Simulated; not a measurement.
The calculation's input:

```
crystal:
  lattice:
    - [4.8130883832, 0.0, 0.0]
    - [0.0, 4.8130883832, 0.0]
    - [0.0, 0.0, 4.8130883832]
  atoms:
    - { symbol: Si, position: [0.0, 0.0, 0.0] }
    - { symbol: Si, position: [0.5, 0.5, 0.5] }
    - { symbol: Ru, position: [0.0, 0.5, 0.25] }
    - { symbol: Ru, position: [0.0, 0.5, 0.75] }
    - { symbol: Ru, position: [0.25, 0.0, 0.5] }
    - { symbol: Ru, position: [0.75, 0.0, 0.5] }
    - { symbol: Ru, position: [0.5, 0.75, 0.0] }
    - { symbol: Ru, position: [0.5, 0.25, 0.0] }
basis:
  ecutwfc: 420
kpoints:
  mp_grid: { grid: [8, 8, 8] }
hamiltonian:
  xc: pbe
scf:
  occupations: { method: gaussian, width: 0.1 }
output:
  forces: true
  stress: true
  eigenvalues: true
  write_density: true
  write_potential: true
  elf: true
  volumetric_format: npy
relax:
  adjacent_minimum: "off"
  f_tol: 0.01
  max_steps: 80
  cell: { stress_tol: 0.05 }
```

Run with:

```sh
dft run input.yaml --threads 1 --pin off --max-ram 2560MiB --backend cpu --events-out ev --progress --plain --runs-dir out
```

Below, planes, directions and counts refer to the conventional cell (a = 4.79 Å, b = 4.79 Å, c = 4.79 Å, α = 90.00°, β = 90.00°, γ = 90.00°).

The fields are those of the relaxed geometry.

Space group Pm-3n; started from the A15_223 prototype, which need not be the ambient phase; computed without spin polarisation.

Theory: DFT PBE, scalar-relativistic, plane waves, PAW.

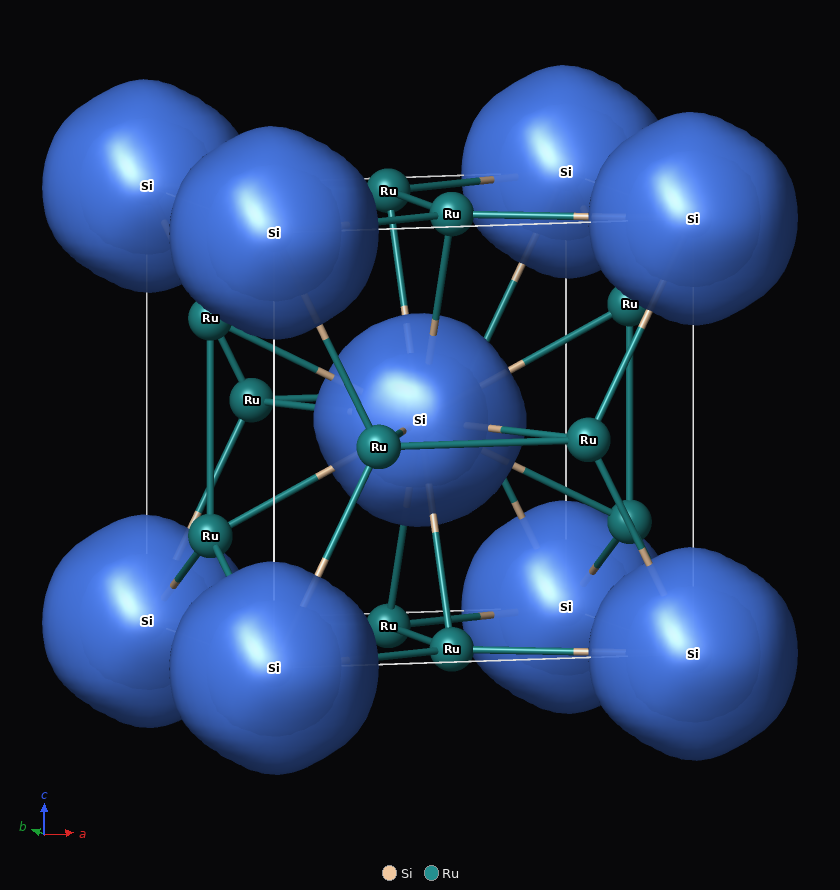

SiRu$_{3}$. Isosurface of the electron localisation function at 0.55 (blue), seen slightly off an axis. Core shells and regions of very low density are left out. Sticks mark near contacts.

In a PAW calculation such maps are meaningful between the atoms, not at the nuclei.

### Where are the electrons localised?

The ELF exceeds this value in two regions wrapped around Si (the valence shell of each), counted in one cell of 8 atoms. Regions shared between cells count once.

Values along some short contacts:
Ru–Ru (2.40 Å): the ELF is about 0.30 at the midpoint (no localised pair shows between them). Si–Ru (2.68 Å): the ELF peaks at about 0.65 in the valence shell of Si, 0.9 Å from its nucleus, and is about 0.35 at the midpoint.

### Does the calculation make it a metal, or give it a gap?

It is metallic or semimetallic at this level of theory: no gap opens.

Time and hardware: the PBE cell relaxation behind this (8 atoms in its input) took 2.4 min (wall time) on one thread of Intel Xeon Platinum 8259CL (Skylake/Cascade Lake), with a peak memory of 0.56 GiB. The host was shared, so the time is rough. The program was a development build.
